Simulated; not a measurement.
## Run report: Nb16H, geometry relaxation (part 2 of 2)

Continued. System: Nb16H (defect cell, 17 atoms in the cell). Method: DFT PBEsol, scalar-relativistic, plane waves, PAW, no spin polarisation; cutoff 420 eV, 3×3×3 k-mesh, Gaussian smearing of 0.1 eV. It belongs to a series of runs on one base structure; here: end point A relaxed.

Geometry of the input (Å; fractional positions):
```
6.6000  0.0000  0.0000
0.0000  6.6000  0.0000
0.0000  0.0000  6.6000
Nb 0.0000  0.0000  0.0000
Nb 0.5000  0.0000  0.0000
Nb 0.0000  0.5000  0.0000
Nb 0.0000  0.0000  0.5000
Nb 0.2500  0.2500  0.2500
Nb 0.5000  0.5000  0.0000
Nb 0.5000  0.0000  0.5000
Nb 0.7500  0.2500  0.2500
Nb 0.0000  0.5000  0.5000
Nb 0.2500  0.7500  0.2500
Nb 0.2500  0.2500  0.7500
Nb 0.5000  0.5000  0.5000
Nb 0.7500  0.7500  0.2500
Nb 0.7500  0.2500  0.7500
Nb 0.2500  0.7500  0.7500
Nb 0.7500  0.7500  0.7500
H  0.7454  0.1212  0.5042
```

## Output, continued
```
  k-point 0: bands = ["-36.4726", "-36.2813", "-36.2660", "-36.2658", "-36.2468", "-36.2364", "-36.2362", "-36.2183", "-36.2183", "-36.2125", "-36.2125", "-36.1925", "-36.1904", "-36.1650", "-36.1650", "-36.0309", "-13.2623", "-13.1831", "-13.1782", "-13.1782", "-13.1722", "-13.1713", "-12.7485", "-12.7485", "-12.7475", "-12.6383", "-12.5565", "-12.5504", "-12.5503", "-12.5482", "-12.5329", "-12.5094", "-12.5055", "-12.4962", "-12.4962", "-12.4935", "-12.4868", "-12.3355", "-12.3354", "-12.2856", "-12.2828", "-12.2679", "-12.2678", "-12.2609", "-12.2609", "-12.2375", "-12.2362", "-12.2362", "-12.2338", "-12.2231", "-12.2230", "-12.2174", "-12.2096", "-12.2088", "-12.2088", "-11.8222", "-11.8092", "-11.8020", "-11.7996", "-11.7996", "-11.7952", "-11.7912", "-11.7903", "-11.7903", "10.5506", "12.3240", "13.9186", "13.9782", "13.9783", "14.0078", "14.0091", "14.0179", "14.0179", "14.5477", "15.2056", "15.2424", "15.2425", "15.2553", "15.2606", "15.8996", "16.0257", "16.0257", "16.0558", "16.0894", "16.0968", "16.2679", "16.4997", "16.5802", "16.6175", "16.6225", "16.6227", "16.6409", "16.6574", "16.6575", "16.6639", "16.6804", "16.7143", "18.0900", "18.0901", "18.1018", "18.3978", "18.6078", "18.6388", "18.6388", "18.6633", "18.6634", "18.6888", "18.7303", "18.7303", "18.7439", "18.7482", "18.7482", "19.4891", "19.9925", "20.0304", "20.0305", "20.0488", "20.0582", "20.1141", "20.2565", "20.2567", "20.2840", "20.3171", "20.4457", "20.9700", "21.0168"]
  k-point 1: bands = ["-36.4406", "-36.3553", "-36.2673", "-36.2643", "-36.2489", "-36.2396", "-36.2314", "-36.2209", "-36.2168", "-36.2141", "-36.2016", "-36.1875", "-36.1792", "-36.1665", "-36.1235", "-36.0532", "-13.1553", "-13.0882", "-13.0834", "-13.0671", "-13.0622", "-13.0604", "-12.8771", "-12.8415", "-12.8174", "-12.7923", "-12.7802", "-12.7802", "-12.7507", "-12.7143", "-12.6834", "-12.6781", "-12.5104", "-12.5066", "-12.4545", "-12.4281", "-12.3278", "-12.3176", "-12.2919", "-12.2616", "-12.2599", "-12.2525", "-12.2423", "-12.2347", "-12.2339", "-12.2274", "-12.2141", "-12.1660", "-12.1418", "-12.0873", "-12.0622", "-12.0603", "-12.0564", "-12.0249", "-12.0236", "-11.9229", "-11.8977", "-11.8899", "-11.8807", "-11.8701", "-11.8641", "-11.8613", "-11.8490", "-11.8477", "10.7622", "12.7075", "13.8990", "14.2824", "14.2986", "14.3038", "14.3320", "14.3571", "14.5070", "14.5741", "14.7683", "15.0147", "15.0168", "15.0372", "15.1874", "15.2893", "15.6482", "15.8690", "15.9761", "16.0436", "16.0583", "16.1434", "16.3166", "16.4194", "16.4724", "16.4943", "16.5329", "16.8273", "16.8590", "16.8610", "17.3922", "17.5074", "17.5843", "17.6047", "17.6412", "17.7060", "17.9930", "18.0276", "18.0370", "18.1449", "18.2235", "18.3541", "18.4069", "18.4652", "18.4995", "18.5001", "19.0283", "19.0660", "19.1646", "19.4123", "19.4516", "19.4884", "19.4951", "19.9052", "19.9481", "20.1875", "20.5398", "20.5550", "20.5797", "20.5965", "21.2008", "21.2174"]
  k-point 2: bands = ["-36.4408", "-36.3544", "-36.2642", "-36.2641", "-36.2607", "-36.2406", "-36.2201", "-36.2201", "-36.2108", "-36.2108", "-36.2102", "-36.1993", "-36.1668", "-36.1667", "-36.1285", "-36.0524", "-13.1641", "-13.0822", "-13.0739", "-13.0697", "-13.0660", "-13.0660", "-12.8910", "-12.8349", "-12.8022", "-12.7897", "-12.7852", "-12.7852", "-12.7541", "-12.7029", "-12.6832", "-12.6832", "-12.5143", "-12.5143", "-12.4343", "-12.4343", "-12.3092", "-12.3092", "-12.2830", "-12.2830", "-12.2826", "-12.2488", "-12.2426", "-12.2258", "-12.2258", "-12.2255", "-12.2142", "-12.1863", "-12.1352", "-12.0826", "-12.0618", "-12.0613", "-12.0613", "-12.0240", "-12.0240", "-11.9247", "-11.9019", "-11.8861", "-11.8753", "-11.8700", "-11.8650", "-11.8650", "-11.8477", "-11.8477", "10.6969", "12.6839", "13.8766", "14.2712", "14.3211", "14.3318", "14.3318", "14.4502", "14.5376", "14.5377", "14.6419", "15.0233", "15.0405", "15.0405", "15.1777", "15.3402", "15.8190", "15.8383", "15.8383", "16.0489", "16.1211", "16.1633", "16.4326", "16.4326", "16.4474", "16.5033", "16.7993", "16.8140", "16.8345", "16.8345", "17.3676", "17.5385", "17.5388", "17.5388", "17.6253", "17.7184", "18.0097", "18.0097", "18.1453", "18.1454", "18.1658", "18.3663", "18.3762", "18.4762", "18.4762", "18.5018", "18.8588", "19.0792", "19.1888", "19.3359", "19.4722", "19.4857", "19.4857", "19.9376", "19.9376", "20.1036", "20.4522", "20.5686", "20.5751", "20.5751", "21.2331", "21.2331"]
  k-point 13: bands = ["-36.3878", "-36.3323", "-36.3171", "-36.3129", "-36.2792", "-36.2699", "-36.2657", "-36.2290", "-36.2088", "-36.1772", "-36.1720", "-36.1681", "-36.1433", "-36.1328", "-36.1302", "-36.0847", "-13.0404", "-12.9918", "-12.9837", "-12.9478", "-12.9061", "-12.8976", "-12.8899", "-12.8776", "-12.8647", "-12.8544", "-12.7925", "-12.7850", "-12.7695", "-12.7644", "-12.6591", "-12.6290", "-12.6261", "-12.6013", "-12.5848", "-12.5817", "-12.5458", "-12.5217", "-12.5159", "-12.3442", "-12.3381", "-12.1971", "-12.1622", "-12.1499", "-12.1391", "-12.1325", "-12.1297", "-12.1161", "-12.1094", "-12.0675", "-12.0584", "-12.0531", "-11.9987", "-11.9830", "-11.9733", "-11.9581", "-11.8926", "-11.8844", "-11.8835", "-11.8765", "-11.8727", "-11.8683", "-11.8591", "-11.8534", "10.9868", "13.4876", "14.3491", "14.3594", "14.5122", "14.7291", "14.7481", "14.9335", "15.0798", "15.1653", "15.2100", "15.2267", "15.4051", "15.5652", "15.6457", "15.6956", "15.7317", "15.8004", "15.8097", "16.0247", "16.1955", "16.2326", "16.3380", "16.3567", "16.3689", "16.5168", "16.6190", "16.6288", "16.7146", "16.7981", "16.8503", "16.8779", "16.9338", "17.0271", "17.0558", "17.1102", "17.1406", "17.2022", "17.2109", "17.2567", "17.2785", "17.3396", "17.3949", "17.4184", "17.4573", "17.4745", "17.5447", "18.5087", "19.9946", "20.0476", "20.1448", "20.1707", "20.3624", "20.4084", "20.4434", "20.4703", "20.4820", "20.5098", "20.7666", "20.7976", "20.9098", "20.9543"]
--- Relaxed structure (5 steps of the walk, 4 accepted, 0 SCFs on fresh bases) ---
  F+E_penalty+E_count = -71943.66753980 eV   max|allowed force component| = 7.213e-3 eV/Å
  atoms:
    - { symbol: Nb, position: [-0.00034813326679927775, 0.001532383058583031, 0.00024155106476970173] }
    - { symbol: Nb, position: [0.49981327663449215, 0.0015274347455034106, 0.0002436753392083306] }
    - { symbol: Nb, position: [-0.0004491415639961213, 0.5021905447976384, 0.00024476430376523694] }
    - { symbol: Nb, position: [0.006175028581993413, -0.005876981183902475, 0.5002422254998572] }
    - { symbol: Nb, position: [0.2497338729372389, 0.24802098175093756, 0.25033802122794213] }
    - { symbol: Nb, position: [0.49993300416874836, 0.5021856761707583, 0.0002460529621383496] }
    - { symbol: Nb, position: [0.4932534087886525, -0.00589551341032851, 0.5002411289260487] }
    - { symbol: Nb, position: [0.7497347326066203, 0.25544036535583436, 0.24378275065647725] }
    - { symbol: Nb, position: [0.0007113358958206526, 0.4997331657097242, 0.500246881526728] }
    - { symbol: Nb, position: [0.24972817734366007, 0.7473791784138241, 0.25046112452938896] }
    - { symbol: Nb, position: [0.2497326264835226, 0.24802339165135176, 0.7501469787651673] }
    - { symbol: Nb, position: [0.49875825631299764, 0.4997296909346254, 0.5002469685772944] }
    - { symbol: Nb, position: [0.7497338401965644, 0.749812061646144, 0.24924736929122746] }
    - { symbol: Nb, position: [0.7497351276868282, 0.2554543899951267, 0.7567343992569876] }
    - { symbol: Nb, position: [0.24972698434141985, 0.7473853181688026, 0.7500123018514402] }
    - { symbol: Nb, position: [0.7497332294829656, 0.7498151987444661, 0.751240300326262] }
    - { symbol: H, position: [0.7496762733692705, 0.12473981345091067, 0.5002745058952967] }
```

## Trajectory as extended XYZ (Å, eV, eV/Å), 5 frames, from step=1 to step=5
```
17
Lattice="6.6000 0.0000 0.0000 0.0000 6.6000 0.0000 0.0000 0.0000 6.6000" Properties=species:S:1:pos:R:3:forces:R:3 step=1 energy=-71943.53658
Nb    0.0000    0.0000    0.0000    0.0118   0.0242   0.0011
Nb    3.3000    0.0000    0.0000   -0.0123   0.0220   0.0013
Nb    0.0000    3.3000    0.0000   -0.0449   0.0628   0.0071
Nb    0.0000    0.0000    3.3000    0.8429  -0.4892  -0.0097
Nb    1.6500    1.6500    1.6500   -0.0011  -0.0270  -0.0087
Nb    3.3000    3.3000    0.0000    0.0523   0.0570   0.0067
Nb    3.3000    0.0000    3.3000   -1.1678  -0.6654  -0.0145
Nb    4.9500    1.6500    1.6500    0.0080   0.4532  -0.7386
Nb    0.0000    3.3000    3.3000    0.0980   0.1130  -0.0031
Nb    1.6500    4.9500    1.6500   -0.0080  -0.0603   0.0357
Nb    1.6500    1.6500    4.9500   -0.0014  -0.0250   0.0089
Nb    3.3000    3.3000    3.3000   -0.1053   0.1250  -0.0032
Nb    4.9500    4.9500    1.6500    0.0036  -0.1219  -0.1031
Nb    4.9500    1.6500    4.9500    0.0118   0.5973   0.9905
Nb    1.6500    4.9500    4.9500   -0.0077  -0.0553  -0.0424
Nb    4.9500    4.9500    4.9500    0.0038  -0.1330   0.1100
H     4.9195    0.7999    3.3277    0.3164   0.1226  -0.2380
17
Lattice="6.6000 0.0000 0.0000 0.0000 6.6000 0.0000 0.0000 0.0000 6.6000" Properties=species:S:1:pos:R:3:forces:R:3 step=2 energy=-71943.42542 accepted=F
Nb    0.0078    0.0004    0.0002   -0.1900   0.2001  -0.0048
Nb    3.2904   -0.0023    0.0003    0.1946   0.2120  -0.0058
Nb    0.0141    3.3330    0.0046   -0.2504  -0.2606  -0.0307
Nb    0.1034   -0.0726    3.2994   -1.0738   0.5518   0.0175
Nb    1.6498    1.6489    1.6406    0.0048  -0.2066   0.1964
Nb    3.2867    3.3331    0.0044    0.2358  -0.2527  -0.0294
Nb    3.1924   -0.0790    3.2990    1.0253   0.5728   0.0199
Nb    4.9503    1.7223    1.5529   -0.0159  -0.5803   1.0287
Nb    0.0257    3.3250    3.2990   -0.2984  -0.4221   0.0281
Nb    1.6450    4.9146    1.6307    0.0346   0.2679   0.2982
Nb    1.6498    1.6512    4.9609    0.0053  -0.2138  -0.2000
Nb    3.2702    3.3306    3.2989    0.3152  -0.4808   0.0273
Nb    4.9513    4.9221    1.6251   -0.0306   0.4432   0.2902
Nb    4.9505    1.7289    5.0519   -0.0178  -0.6101  -0.9985
Nb    1.6451    4.9147    4.9685    0.0331   0.2605  -0.2871
Nb    4.9513    4.9171    4.9786   -0.0296   0.4964  -0.3055
H     4.9359    0.8119    3.3127    0.0577   0.0225  -0.0444
17
Lattice="6.6000 0.0000 0.0000 0.0000 6.6000 0.0000 0.0000 0.0000 6.6000" Properties=species:S:1:pos:R:3:forces:R:3 step=3 energy=-71943.66159
Nb    0.0015    0.0038    0.0012   -0.0162   0.0403  -0.0065
Nb    3.2971    0.0049    0.0012    0.0164   0.0237  -0.0067
Nb   -0.0063    3.3137    0.0008    0.0515   0.0042   0.0051
Nb    0.0418   -0.0272    3.2994   -0.0072  -0.0825   0.0093
Nb    1.6487    1.6444    1.6498    0.0073  -0.0366   0.0030
Nb    3.3059    3.3113    0.0007   -0.0546   0.0221   0.0054
Nb    3.2556   -0.0275    3.2994   -0.1213  -0.1511   0.0087
Nb    4.9506    1.6762    1.6084   -0.0097   0.0602   0.0431
Nb    0.0010    3.2993    3.3016    0.0444   0.0205  -0.0061
Nb    1.6492    4.9354    1.6571   -0.0056  -0.0091  -0.0649
Nb    1.6486    1.6435    4.9515    0.0077  -0.0225  -0.0031
Nb    3.2968    3.2981    3.3015   -0.0432   0.0318  -0.0059
Nb    4.9483    4.9488    1.6471    0.0069  -0.0169  -0.0273
Nb    4.9506    1.6767    4.9944   -0.0093   0.1122   0.0537
Nb    1.6493    4.9374    4.9432   -0.0057  -0.0243   0.0673
Nb    4.9484    4.9499    4.9549    0.0065  -0.0260   0.0261
H     4.9323    0.8111    3.3154    0.1322   0.0541  -0.1012
17
Lattice="6.6000 0.0000 0.0000 0.0000 6.6000 0.0000 0.0000 0.0000 6.6000" Properties=species:S:1:pos:R:3:forces:R:3 step=4 energy=-71943.66754
Nb   -0.0023    0.0101    0.0016    0.0044   0.0039   0.0002
Nb    3.2988    0.0101    0.0016   -0.0046   0.0038   0.0000
Nb   -0.0030    3.3145    0.0016    0.0031   0.0010   0.0002
Nb    0.0408   -0.0388    3.3016   -0.0005  -0.0072   0.0000
Nb    1.6482    1.6369    1.6522   -0.0001  -0.0035  -0.0052
Nb    3.2996    3.3144    0.0016   -0.0034   0.0011   0.0001
Nb    3.2555   -0.0389    3.3016    0.0003  -0.0072   0.0002
Nb    4.9482    1.6859    1.6090   -0.0001   0.0063   0.0022
Nb    0.0047    3.2982    3.3016    0.0004  -0.0022  -0.0001
Nb    1.6482    4.9327    1.6530    0.0001  -0.0018  -0.0055
Nb    1.6482    1.6370    4.9510    0.0000  -0.0034   0.0055
Nb    3.2918    3.2982    3.3016   -0.0008  -0.0021  -0.0001
Nb    4.9482    4.9488    1.6450   -0.0002   0.0029   0.0008
Nb    4.9483    1.6860    4.9944   -0.0002   0.0059  -0.0027
Nb    1.6482    4.9327    4.9501    0.0002  -0.0020   0.0057
Nb    4.9482    4.9488    4.9582   -0.0002   0.0029  -0.0007
H     4.9479    0.8233    3.3018    0.0016   0.0015  -0.0006
17
Lattice="6.6000 0.0000 0.0000 0.0000 6.6000 0.0000 0.0000 0.0000 6.6000" Properties=species:S:1:pos:R:3:forces:R:3 step=5 energy=-71943.66754
Nb   -0.0023    0.0101    0.0016    0.0044   0.0039   0.0002
Nb    3.2988    0.0101    0.0016   -0.0046   0.0038   0.0000
Nb   -0.0030    3.3145    0.0016    0.0031   0.0010   0.0002
Nb    0.0408   -0.0388    3.3016   -0.0005  -0.0072   0.0000
Nb    1.6482    1.6369    1.6522   -0.0001  -0.0035  -0.0052
Nb    3.2996    3.3144    0.0016   -0.0034   0.0011   0.0001
Nb    3.2555   -0.0389    3.3016    0.0003  -0.0072   0.0002
Nb    4.9482    1.6859    1.6090   -0.0001   0.0063   0.0022
Nb    0.0047    3.2982    3.3016    0.0004  -0.0022  -0.0001
Nb    1.6482    4.9327    1.6530    0.0001  -0.0018  -0.0055
Nb    1.6482    1.6370    4.9510    0.0000  -0.0034   0.0055
Nb    3.2918    3.2982    3.3016   -0.0008  -0.0021  -0.0001
Nb    4.9482    4.9488    1.6450   -0.0002   0.0029   0.0008
Nb    4.9483    1.6860    4.9944   -0.0002   0.0059  -0.0027
Nb    1.6482    4.9327    4.9501    0.0002  -0.0020   0.0057
Nb    4.9482    4.9488    4.9582   -0.0002   0.0029  -0.0007
H     4.9479    0.8233    3.3018    0.0016   0.0015  -0.0006
```

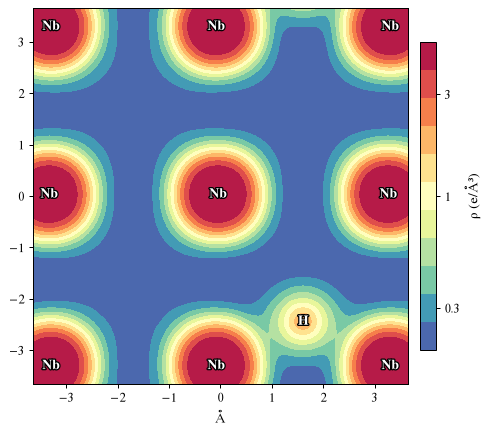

**Figure 1.** Valence charge density (pseudo) on the (001) plane of the calculation cell. Atoms in the plane: Nb and H. Nb–H (1.90 Å): ρ is about 0.8 e/Å³ halfway, with its minimum of 0.47 e/Å³ about 1.2 Å from Nb. Away from the nuclei the density in this plane falls to 0.19 e/Å³ at its lowest. The plotted fields are those of the smooth pseudo-waves, so they aren't physical inside the PAW spheres.

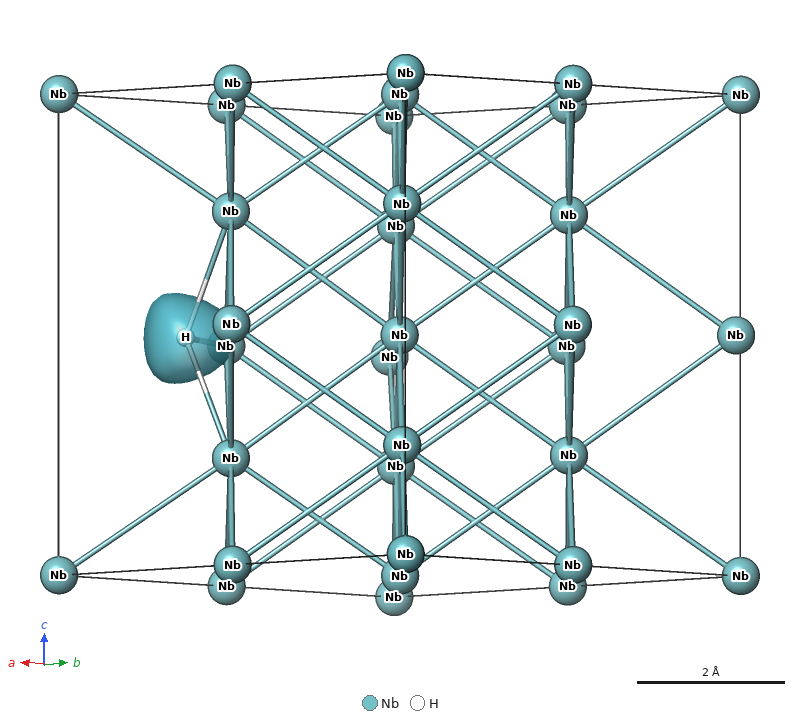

**Figure 2.** Isosurface of the electron localisation function at 0.6 (cyan), seen at an oblique angle. Core shells and regions of very low density are left out. Sticks mark near contacts. The outline is the calculation cell. The ELF exceeds this value in one joined region spread over several atoms (H, Nb), counted in one cell of 17 atoms. Profiles from the grid: Nb–H (1.90 Å): the ELF climbs to about 1 towards the hydrogen, as it does in any bond to H. Nb–Nb (2.82 Å): the ELF is about 0.25 at the midpoint (no localised pair between them).

Timing: the PBEsol relaxation behind this (17 atoms in its input) took 84 s of wall time on 4 threads of Arm Neoverse V1, with a peak memory of 1.3 GiB. Launch command: `dft run input.yaml --threads 4 --pin off --max-ram 10240MiB --backend cpu --events-out ev --progress --plain --runs-dir out`. The host was shared, and the program was a development build.
